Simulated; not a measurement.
Run report: Ti8Ca8O24, geometry relaxation (part 1 of 2)

- system: Ti8Ca8O24 (defect cell, 40 atoms in the cell)
- method: DFT, PBEsol, PAW, plane waves

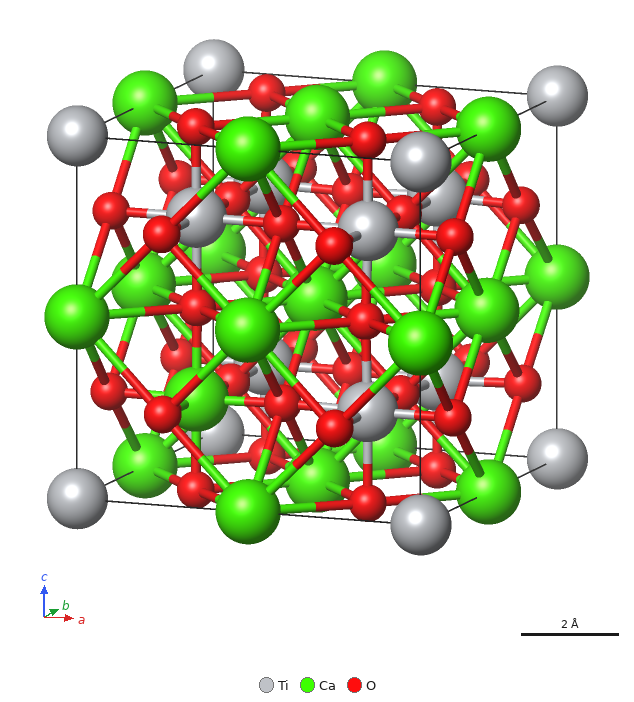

The structure as given in the input (ball-and-stick view of the cell of the calculation, seen slightly off an axis).

**Input**
```yaml
crystal:
  lattice:
    - [7.682614, 0.000000, 0.000000]
    - [0.000000, 7.682614, 0.000000]
    - [0.000000, 0.000000, 7.682614]
  atoms:
    - { symbol: Ti, position: [0.001331, 0.001772, 0.000158] }
    - { symbol: Ti, position: [0.249439, 0.248944, 0.748896] }
    - { symbol: Ti, position: [0.247832, 0.748585, 0.252064] }
    - { symbol: Ti, position: [0.246665, 0.751264, 0.750184] }
    - { symbol: Ti, position: [0.748366, 0.248199, 0.249390] }
    - { symbol: Ti, position: [0.748375, 0.251278, 0.747791] }
    - { symbol: Ti, position: [0.752680, 0.746771, 0.245543] }
    - { symbol: Ti, position: [0.750563, 0.754384, 0.751547] }
    - { symbol: Ca, position: [0.001161, 0.998960, 0.501708] }
    - { symbol: Ca, position: [0.000333, 0.499982, 0.000123] }
    - { symbol: Ca, position: [0.995819, 0.498186, 0.500770] }
    - { symbol: Ca, position: [0.499410, 0.998814, 0.000532] }
    - { symbol: Ca, position: [0.498632, 0.996859, 0.501455] }
    - { symbol: Ca, position: [0.500913, 0.502581, 0.996292] }
    - { symbol: Ca, position: [0.496733, 0.496853, 0.498449] }
    - { symbol: Ca, position: [0.249229, 0.249447, 0.247438] }
    - { symbol: O, position: [0.247477, 0.249738, 0.997344] }
    - { symbol: O, position: [0.250682, 0.251166, 0.499824] }
    - { symbol: O, position: [0.254910, 0.749971, 0.000510] }
    - { symbol: O, position: [0.247305, 0.746452, 0.501272] }
    - { symbol: O, position: [0.747354, 0.250788, 0.996416] }
    - { symbol: O, position: [0.741928, 0.247802, 0.498990] }
    - { symbol: O, position: [0.751292, 0.750484, 0.997853] }
    - { symbol: O, position: [0.752220, 0.750760, 0.501294] }
    - { symbol: O, position: [0.995746, 0.249066, 0.250177] }
    - { symbol: O, position: [0.000587, 0.251789, 0.748158] }
    - { symbol: O, position: [0.999279, 0.751887, 0.253111] }
    - { symbol: O, position: [0.996545, 0.746537, 0.745411] }
    - { symbol: O, position: [0.501163, 0.247772, 0.254388] }
    - { symbol: O, position: [0.496091, 0.252735, 0.748220] }
    - { symbol: O, position: [0.499706, 0.753329, 0.251860] }
    - { symbol: O, position: [0.500295, 0.747529, 0.746254] }
    - { symbol: O, position: [0.250473, 0.999339, 0.250582] }
    - { symbol: O, position: [0.248665, 0.995843, 0.747570] }
    - { symbol: O, position: [0.251818, 0.498933, 0.248820] }
    - { symbol: O, position: [0.251235, 0.501449, 0.750223] }
    - { symbol: O, position: [0.750882, 0.999441, 0.248211] }
    - { symbol: O, position: [0.748832, 0.000828, 0.750810] }
    - { symbol: O, position: [0.744833, 0.499203, 0.251957] }
    - { symbol: O, position: [0.752262, 0.497486, 0.749234] }
  symmetry: { detect: false }
kpoints:
  mp_grid: { grid: [1, 1, 1], shift: [0.25, 0.25, 0.25] }
hamiltonian:
  xc: pbesol
scf:
  occupations: { method: fermi_dirac, width: 0.01 }
relax:
  f_tol: 0.03
  max_steps: 80
  escape_saddle: false
  adjacent_minimum: "off"
output:
  forces: true
  eigenvalues: true
  populations: true
```

Launch command:
```bash
dft run in.yaml --threads 8 --pin off --max-ram 13300MiB --runs-dir r --events-out ev --progress --plain
```

**What the program printed**
```
Pseudopotentials: kind: paw
Functional definition: PBEsol
  exchange = pbesol_x
  correlation = pbesol_c
Crystal: 40 atoms, lattice volume = 453.448 Å³
Basis set: ecut = 420 eV, 8829 PW (Γ), exchange–correlation on 108×108×108 points (8 copies of the dense FFT grid, shifted against one another)
Bands: 200, of which v1, the nominal top of the filled ones, is band 160 counted from 1 (159 counted from 0)
Symmetry: 1 space group operations
k-points: 1
Non-local potential: Ti, projectors of the file, l = 0: 3, l = 1: 2, l = 2: 3, l = 3: 1
Non-local potential: Ca, projectors of the file, l = 0: 3, l = 1: 2, l = 2: 2
Non-local potential: O, projectors of the file, l = 0: 2, l = 1: 2, l = 2: 1
PAW form: soft (Blöchl's): semilocal exchange-correlation on the pseudo side does not see the compensation charge
PAW frozen core: Ti, regenerated for the run's functional, and the local potential with it (the file was generated under x = pbe(κ = 0.804, μ = 0.2195149727645171), c = pbe(β = 0.06672455060314922))
PAW frozen core: Ca, regenerated for the run's functional, and the local potential with it (the file was generated under x = pbe(κ = 0.804, μ = 0.2195149727645171), c = pbe(β = 0.06672455060314922))
PAW frozen core: O, regenerated for the run's functional, and the local potential with it (the file was generated under x = pbe(κ = 0.804, μ = 0.2195149727645171), c = pbe(β = 0.06672455060314922))
PAW one-centre angular grid: Ti, 590 points (default); XC on 64 Gauss nodes
PAW one-centre angular grid: Ca, 110 points (default); XC on 64 Gauss nodes
PAW one-centre angular grid: O, 110 points (default); XC on 64 Gauss nodes
Initial density: superposition of atomic densities (neutral atoms: chi_scale 0, normalization atom), corrected by the library's trained network
Initial wavefunctions: pseudopotential atomic-orbital guess
Functional: x = pbesol(κ = 0.804, μ = 0.12345679012345678), c = pbesol(β = 0.046)
SCF iter   1: F=—  HF=-47654.477775 eV  |F-HF|=—  |Δ(HF+E_count)|=         —  Δρ=2.46e-2  dr2=4.33e0  ethr=1.77e-3  ⟨swp⟩=6.0  Hψ=820  notcnv=0  defer=12
preconditioner: auto → Resta (q_TF=auto, 2.574 Å⁻¹)  ε∞=5.5  [insulator: Δε(μ)=0.971 eV  Ē_g=12.669 eV  σ=0.010 eV  W_gap=1.00  n_scr=122 (ndim 8)  ℏωp=27.0 eV  f_vac=0.000  D(μ)=0.00/eV (n_scr^D=0)  ε∞_Penn≈5.5]
SCF iter   2: F=—  HF=-47653.947479 eV  |F-HF|=—  |Δ(HF+E_count)|=   5.30e-1  Δρ=9.38e-3  dr2=7.27e-1  ethr=1.35e-3  ⟨swp⟩=2.0  Hψ=235  notcnv=0  defer=35
SCF iter   3: F=—  HF=-47653.884102 eV  |F-HF|=—  |Δ(HF+E_count)|=   6.34e-2  Δρ=3.15e-3  dr2=4.36e-2  ethr=2.27e-4  ⟨swp⟩=2.0  Hψ=170  notcnv=0  defer=35
SCF iter   4: F=—  HF=-47653.880505 eV  |F-HF|=—  |Δ(HF+E_count)|=   3.60e-3  Δρ=8.38e-4  dr2=2.85e-3  ethr=1.36e-5  ⟨swp⟩=2.0  Hψ=176  notcnv=0  defer=35
SCF iter   5: F=—  HF=-47653.880810 eV  |F-HF|=—  |Δ(HF+E_count)|=   3.04e-4  Δρ=3.05e-4  dr2=5.38e-4  ethr=8.92e-7  ⟨swp⟩=2.0  Hψ=219  notcnv=0  defer=35
SCF iter   6: F=—  HF=-47653.880760 eV  |F-HF|=—  |Δ(HF+E_count)|=   4.95e-5  Δρ=8.18e-5  dr2=4.30e-5  ethr=1.68e-7  ⟨swp⟩=2.0  Hψ=237  notcnv=0  defer=35
SCF iter   7: F=-47653.880753 eV  HF=-47653.880754 eV  |F-HF|=1.25e-6  |Δ(HF+E_count)|=   5.87e-6  Δρ=1.51e-5  dr2=2.29e-6  ethr=7.03e-9  ⟨swp⟩=18.0  Hψ=1097  notcnv=0
SCF 1 converged in 7 iterations: F = -47653.880753 eV  dr2 = 2.29e-6
  greatest PAW one-centre occupation: 0.999 electrons in one spin orbital (limit 2), on the Ti atom at site 7 (counted from 0), in its partial waves of l = 0
relax step   1: F+E_penalty+E_count = -47653.88075294 eV  Δ(F+E_penalty+E_count) = +0.000e0 eV  max|allowed force component| = 6.093e0 eV/Å  Δτ_max = 0.0000 Å  (7 SCF iters, dr2 threshold 2.25e-5 eV, accepted)
Initial density: handed on by an earlier stage of this run
Initial wavefunctions: those handed on with the density
iter 1 solved again at ethr=5.31e-4 eV; its pass at ethr=3.10e-3 eV (dr2=1.70e0 eV) is discarded
SCF iter   1: F=—  HF=-47656.895246 eV  |F-HF|=—  |Δ(HF+E_count)|=         —  Δρ=1.64e-2  dr2=1.79e0  ethr=5.31e-4  ⟨swp⟩=1.0  Hψ=691  notcnv=0  defer=29
preconditioner: auto → Resta (q_TF=auto, 2.574 Å⁻¹)  ε∞=5.4  [insulator: Δε(μ)=1.192 eV  Ē_g=12.919 eV  σ=0.010 eV  W_gap=1.00  n_scr=122 (ndim 8)  ℏωp=27.0 eV  f_vac=0.001  D(μ)=0.00/eV (n_scr^D=0)  ε∞_Penn≈5.4]
SCF iter   2: F=—  HF=-47656.725060 eV  |F-HF|=—  |Δ(HF+E_count)|=   1.70e-1  Δρ=7.40e-3  dr2=3.92e-1  ethr=5.31e-4  ⟨swp⟩=2.0  Hψ=170  notcnv=0  defer=29
SCF iter   3: F=—  HF=-47656.686207 eV  |F-HF|=—  |Δ(HF+E_count)|=   3.89e-2  Δρ=1.51e-3  dr2=8.44e-3  ethr=1.23e-4  ⟨swp⟩=2.0  Hψ=170  notcnv=0  defer=29
SCF iter   4: F=—  HF=-47656.684614 eV  |F-HF|=—  |Δ(HF+E_count)|=   1.59e-3  Δρ=5.19e-4  dr2=1.55e-3  ethr=2.64e-6  ⟨swp⟩=2.0  Hψ=350  notcnv=0  defer=35
SCF iter   5: F=—  HF=-47656.684351 eV  |F-HF|=—  |Δ(HF+E_count)|=   2.63e-4  Δρ=1.55e-4  dr2=1.50e-4  ethr=4.85e-7  ⟨swp⟩=2.0  Hψ=315  notcnv=0  defer=35
SCF iter   6: F=-47656.684327 eV  HF=-47656.684339 eV  |F-HF|=1.22e-5  |Δ(HF+E_count)|=   1.23e-5  Δρ=5.61e-5  dr2=1.78e-5  ethr=3.13e-8  ⟨swp⟩=14.0  Hψ=1091  notcnv=0
SCF 2 converged in 6 iterations: F = -47656.684327 eV  dr2 = 1.78e-5
relax step   2: F+E_penalty+E_count = -47656.68432673 eV  Δ(F+E_penalty+E_count) = -2.804e0 eV  max|allowed force component| = 1.536e0 eV/Å  Δτ_max = 0.1956 Å  (6 SCF iters, dr2 threshold 1.00e-4 eV, accepted)
iter 1 solved again at ethr=2.04e-4 eV; its pass at ethr=3.10e-3 eV (dr2=6.52e-1 eV) is discarded
SCF iter   1: F=—  HF=-47658.042530 eV  |F-HF|=—  |Δ(HF+E_count)|=         —  Δρ=1.20e-2  dr2=7.00e-1  ethr=2.04e-4  ⟨swp⟩=1.0  Hψ=687  notcnv=0  defer=35
preconditioner: auto → Resta (q_TF=auto, 2.574 Å⁻¹)  ε∞=5.3  [insulator: Δε(μ)=1.432 eV  Ē_g=13.001 eV  σ=0.010 eV  W_gap=1.00  n_scr=122 (ndim 8)  ℏωp=27.0 eV  f_vac=0.000  D(μ)=0.00/eV (n_scr^D=0)  ε∞_Penn≈5.3]
relax step   3: F+E_penalty+E_count = -47657.92518733 eV  Δ(F+E_penalty+E_count) = -1.241e0 eV  max|allowed force component| = 1.407e0 eV/Å  Δτ_max = 0.1982 Å  (6 SCF iters, dr2 threshold 1.00e-4 eV, accepted)
preconditioner: auto → Resta (q_TF=auto, 2.574 Å⁻¹)  ε∞=5.3  [insulator: Δε(μ)=1.678 eV  Ē_g=13.103 eV  σ=0.010 eV  W_gap=1.00  n_scr=122 (ndim 8)  ℏωp=27.0 eV  f_vac=0.001  D(μ)=0.00/eV (n_scr^D=0)  ε∞_Penn≈5.3]
relax step   4: F+E_penalty+E_count = -47659.24011128 eV  Δ(F+E_penalty+E_count) = -1.315e0 eV  max|allowed force component| = 1.129e0 eV/Å  Δτ_max = 0.1964 Å  (6 SCF iters, dr2 threshold 1.00e-4 eV, accepted)
preconditioner: auto → Resta (q_TF=auto, 2.574 Å⁻¹)  ε∞=5.2  [insulator: Δε(μ)=2.187 eV  Ē_g=13.258 eV  σ=0.010 eV  W_gap=1.00  n_scr=122 (ndim 8)  ℏωp=27.0 eV  f_vac=0.006  D(μ)=0.00/eV (n_scr^D=0)  ε∞_Penn≈5.2]
relax step   5: F+E_penalty+E_count = -47660.06787673 eV  Δ(F+E_penalty+E_count) = -8.278e-1 eV  max|allowed force component| = 2.890e0 eV/Å  Δτ_max = 0.1911 Å  (6 SCF iters, dr2 threshold 1.00e-4 eV, accepted)
preconditioner: auto → Resta (q_TF=auto, 2.574 Å⁻¹)  ε∞=5.2  [insulator: Δε(μ)=2.322 eV  Ē_g=13.247 eV  σ=0.010 eV  W_gap=1.00  n_scr=122 (ndim 8)  ℏωp=27.0 eV  f_vac=0.009  D(μ)=0.00/eV (n_scr^D=0)  ε∞_Penn≈5.2]
relax step   6: F+E_penalty+E_count = -47661.76222346 eV  Δ(F+E_penalty+E_count) = -1.694e0 eV  max|allowed force component| = 1.174e0 eV/Å  Δτ_max = 0.2000 Å  (6 SCF iters, dr2 threshold 1.00e-4 eV, accepted)
preconditioner: auto → Resta (q_TF=auto, 2.574 Å⁻¹)  ε∞=5.2  [insulator: Δε(μ)=2.562 eV  Ē_g=13.240 eV  σ=0.010 eV  W_gap=1.00  n_scr=122 (ndim 8)  ℏωp=27.0 eV  f_vac=0.010  D(μ)=0.00/eV (n_scr^D=0)  ε∞_Penn≈5.2]
relax step   7: F+E_penalty+E_count = -47663.21630331 eV  Δ(F+E_penalty+E_count) = -1.454e0 eV  max|allowed force component| = 1.018e0 eV/Å  Δτ_max = 0.1950 Å  (6 SCF iters, dr2 threshold 1.00e-4 eV, accepted)
preconditioner: auto → Resta (q_TF=auto, 2.574 Å⁻¹)  ε∞=5.2  [insulator: Δε(μ)=2.749 eV  Ē_g=13.204 eV  σ=0.010 eV  W_gap=1.00  n_scr=122 (ndim 8)  ℏωp=27.0 eV  f_vac=0.011  D(μ)=0.00/eV (n_scr^D=0)  ε∞_Penn≈5.2]
relax step   8: F+E_penalty+E_count = -47664.47255999 eV  Δ(F+E_penalty+E_count) = -1.256e0 eV  max|allowed force component| = 7.047e-1 eV/Å  Δτ_max = 0.2000 Å  (7 SCF iters, dr2 threshold 1.00e-4 eV, accepted)
preconditioner: auto → Resta (q_TF=auto, 2.574 Å⁻¹)  ε∞=5.2  [insulator: Δε(μ)=2.898 eV  Ē_g=13.172 eV  σ=0.010 eV  W_gap=1.00  n_scr=122 (ndim 8)  ℏωp=27.0 eV  f_vac=0.012  D(μ)=0.00/eV (n_scr^D=0)  ε∞_Penn≈5.2]
relax step   9: F+E_penalty+E_count = -47665.40300383 eV  Δ(F+E_penalty+E_count) = -9.304e-1 eV  max|allowed force component| = 5.104e-1 eV/Å  Δτ_max = 0.1952 Å  (7 SCF iters, dr2 threshold 1.00e-4 eV, accepted)
preconditioner: auto → Resta (q_TF=auto, 2.574 Å⁻¹)  ε∞=5.2  [insulator: Δε(μ)=3.005 eV  Ē_g=13.116 eV  σ=0.010 eV  W_gap=1.00  n_scr=122 (ndim 8)  ℏωp=27.0 eV  f_vac=0.011  D(μ)=0.00/eV (n_scr^D=0)  ε∞_Penn≈5.2]
relax step  10: F+E_penalty+E_count = -47666.01464677 eV  Δ(F+E_penalty+E_count) = -6.116e-1 eV  max|allowed force component| = 2.979e-1 eV/Å  Δτ_max = 0.2000 Å  (7 SCF iters, dr2 threshold 1.00e-4 eV, accepted)
preconditioner: auto → Resta (q_TF=auto, 2.574 Å⁻¹)  ε∞=5.3  [insulator: Δε(μ)=3.051 eV  Ē_g=13.087 eV  σ=0.010 eV  W_gap=1.00  n_scr=122 (ndim 8)  ℏωp=27.0 eV  f_vac=0.010  D(μ)=0.00/eV (n_scr^D=0)  ε∞_Penn≈5.3]
relax step  11: F+E_penalty+E_count = -47666.21696891 eV  Δ(F+E_penalty+E_count) = -2.023e-1 eV  max|allowed force component| = 1.975e-1 eV/Å  Δτ_max = 0.2000 Å  (6 SCF iters, dr2 threshold 3.02e-5 eV, accepted)
preconditioner: auto → Resta (q_TF=auto, 2.574 Å⁻¹)  ε∞=5.3  [insulator: Δε(μ)=3.068 eV  Ē_g=13.059 eV  σ=0.010 eV  W_gap=1.00  n_scr=122 (ndim 8)  ℏωp=27.0 eV  f_vac=0.008  D(μ)=0.00/eV (n_scr^D=0)  ε∞_Penn≈5.3]
relax step  12: F+E_penalty+E_count = -47666.33124298 eV  Δ(F+E_penalty+E_count) = -1.143e-1 eV  max|allowed force component| = 3.984e-1 eV/Å  Δτ_max = 0.2000 Å  (6 SCF iters, dr2 threshold 1.33e-5 eV, accepted)
preconditioner: auto → Resta (q_TF=auto, 2.574 Å⁻¹)  ε∞=5.3  [insulator: Δε(μ)=3.031 eV  Ē_g=13.032 eV  σ=0.010 eV  W_gap=1.00  n_scr=122 (ndim 8)  ℏωp=27.0 eV  f_vac=0.006  D(μ)=0.00/eV (n_scr^D=0)  ε∞_Penn≈5.3]
relax step  13: F+E_penalty+E_count = -47666.45831863 eV  Δ(F+E_penalty+E_count) = -1.271e-1 eV  max|allowed force component| = 6.934e-1 eV/Å  Δτ_max = 0.1950 Å  (6 SCF iters, dr2 threshold 6.98e-5 eV, accepted)
preconditioner: auto → Resta (q_TF=auto, 2.574 Å⁻¹)  ε∞=5.3  [insulator: Δε(μ)=2.969 eV  Ē_g=12.994 eV  σ=0.010 eV  W_gap=1.00  n_scr=122 (ndim 8)  ℏωp=27.0 eV  f_vac=0.005  D(μ)=0.00/eV (n_scr^D=0)  ε∞_Penn≈5.3]
relax step  14: F+E_penalty+E_count = -47666.63040669 eV  Δ(F+E_penalty+E_count) = -1.721e-1 eV  max|allowed force component| = 3.421e-1 eV/Å  Δτ_max = 0.2000 Å  (6 SCF iters, dr2 threshold 1.00e-4 eV, accepted)
preconditioner: auto → Resta (q_TF=auto, 2.574 Å⁻¹)  ε∞=5.3  [insulator: Δε(μ)=2.621 eV  Ē_g=13.017 eV  σ=0.010 eV  W_gap=1.00  n_scr=122 (ndim 8)  ℏωp=27.0 eV  f_vac=0.005  D(μ)=0.00/eV (n_scr^D=0)  ε∞_Penn≈5.3]
relax step  15: F+E_penalty+E_count = -47666.55261972 eV  Δ(F+E_penalty+E_count) = +7.779e-2 eV  max|allowed force component| = 1.075e0 eV/Å  Δτ_max = 0.1959 Å  (6 SCF iters, dr2 threshold 2.85e-5 eV, rejected (line search))
preconditioner: auto → Resta (q_TF=auto, 2.574 Å⁻¹)  ε∞=5.3  [insulator: Δε(μ)=2.891 eV  Ē_g=13.005 eV  σ=0.010 eV  W_gap=1.00  n_scr=122 (ndim 8)  ℏωp=27.0 eV  f_vac=0.006  D(μ)=0.00/eV (n_scr^D=0)  ε∞_Penn≈5.3]
relax step  16: F+E_penalty+E_count = -47666.75436917 eV  Δ(F+E_penalty+E_count) = -1.240e-1 eV  max|allowed force component| = 5.589e-1 eV/Å  Δτ_max = 0.0931 Å  (8 SCF iters, accepted)
preconditioner: auto → Resta (q_TF=auto, 2.574 Å⁻¹)  ε∞=5.3  [insulator: Δε(μ)=2.990 eV  Ē_g=12.990 eV  σ=0.010 eV  W_gap=1.00  n_scr=122 (ndim 8)  ℏωp=27.0 eV  f_vac=0.005  D(μ)=0.00/eV (n_scr^D=0)  ε∞_Penn≈5.3]
relax step  17: F+E_penalty+E_count = -47666.84804316 eV  Δ(F+E_penalty+E_count) = -9.367e-2 eV  max|allowed force component| = 4.128e-1 eV/Å  Δτ_max = 0.1000 Å  (6 SCF iters, dr2 threshold 7.60e-5 eV, accepted)
preconditioner: auto → Resta (q_TF=auto, 2.574 Å⁻¹)  ε∞=5.3  [insulator: Δε(μ)=3.011 eV  Ē_g=12.990 eV  σ=0.010 eV  W_gap=1.00  n_scr=122 (ndim 8)  ℏωp=27.0 eV  f_vac=0.004  D(μ)=0.00/eV (n_scr^D=0)  ε∞_Penn≈5.3]
relax step  18: F+E_penalty+E_count = -47666.92159357 eV  Δ(F+E_penalty+E_count) = -7.355e-2 eV  max|allowed force component| = 4.436e-1 eV/Å  Δτ_max = 0.1463 Å  (6 SCF iters, dr2 threshold 9.30e-5 eV, accepted)
preconditioner: auto → Resta (q_TF=auto, 2.574 Å⁻¹)  ε∞=5.3  [insulator: Δε(μ)=2.955 eV  Ē_g=12.990 eV  σ=0.010 eV  W_gap=1.00  n_scr=122 (ndim 8)  ℏωp=27.0 eV  f_vac=0.004  D(μ)=0.00/eV (n_scr^D=0)  ε∞_Penn≈5.3]
relax step  19: F+E_penalty+E_count = -47666.97812094 eV  Δ(F+E_penalty+E_count) = -5.653e-2 eV  max|allowed force component| = 1.745e-1 eV/Å  Δτ_max = 0.2000 Å  (6 SCF iters, dr2 threshold 1.00e-4 eV, accepted)
preconditioner: auto → Resta (q_TF=auto, 2.574 Å⁻¹)  ε∞=5.3  [insulator: Δε(μ)=2.894 eV  Ē_g=12.986 eV  σ=0.010 eV  W_gap=1.00  n_scr=122 (ndim 8)  ℏωp=27.0 eV  f_vac=0.004  D(μ)=0.00/eV (n_scr^D=0)  ε∞_Penn≈5.3]
relax step  20: F+E_penalty+E_count = -47667.00152928 eV  Δ(F+E_penalty+E_count) = -2.341e-2 eV  max|allowed force component| = 2.043e-1 eV/Å  Δτ_max = 0.1719 Å  (6 SCF iters, dr2 threshold 4.71e-6 eV, accepted)
preconditioner: auto → Resta (q_TF=auto, 2.574 Å⁻¹)  ε∞=5.3  [insulator: Δε(μ)=2.990 eV  Ē_g=12.975 eV  σ=0.010 eV  W_gap=1.00  n_scr=122 (ndim 8)  ℏωp=27.0 eV  f_vac=0.004  D(μ)=0.00/eV (n_scr^D=0)  ε∞_Penn≈5.3]
SCF iter   6: F=-47667.015834 eV  HF=-47667.015834 eV  |F-HF|=1.51e-9  |Δ(HF+E_count)|=   1.08e-7  Δρ=6.74e-6  dr2=1.98e-7  ethr=1.05e-9  ⟨swp⟩=12.0  Hψ=925  notcnv=0
SCF 21 converged in 6 iterations: F = -47667.015834 eV  dr2 = 1.98e-7
  greatest PAW one-centre occupation: 0.999 electrons in one spin orbital (limit 2), on the Ti atom at site 1 (counted from 0), in its partial waves of l = 0
relax step  21: F+E_penalty+E_count = -47667.01583429 eV  Δ(F+E_penalty+E_count) = -1.431e-2 eV  max|allowed force component| = 3.894e-2 eV/Å  Δτ_max = 0.0301 Å  (6 SCF iters, dr2 threshold 6.46e-6 eV, accepted)
```

The PBEsol relaxation behind this (40 atoms in its input) needed 43 s of wall time on 8 threads of Intel Xeon Platinum 8488C. The host was shared, so the time is rough. The program was a development build.
